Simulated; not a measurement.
System: HgTe.

How it was computed, with an electronic-structure code: relaxed lattice of one prototype by several density functionals, zero stress, symmetry kept, spin-unpolarised plane waves. All runs: no spin-orbit coupling.

prototype zincblende; atoms in cell 2; periodic directions 3.

Predict the volume per atom by functional. The cases: r2SCAN; PBE; PBEsol; LDA.

The least value, 33.375 Å³, is that of LDA, and the largest, 36.793 Å³, that of PBE.

| functional | volume per atom (Å³) | lattice constant a (Å) |
| --- | --- | --- |
| r2SCAN | 35.584 | 6.578 |
| PBE | 36.793 | 6.652 |
| PBEsol | 34.536 | 6.513 |
| LDA | 33.375 | 6.439 |

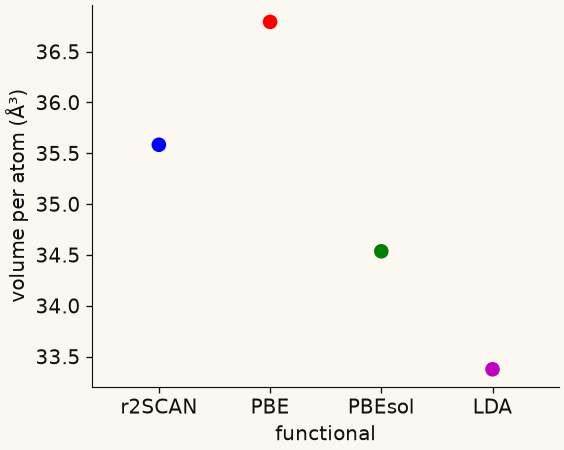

Run times: 4 timed runs behind this (inputs of 2 atoms) took 6.5 to 11 s of wall time each, on 4 threads of Intel Xeon Platinum 8259CL (Skylake/Cascade Lake). The hosts were shared with other jobs. The program was a development build.
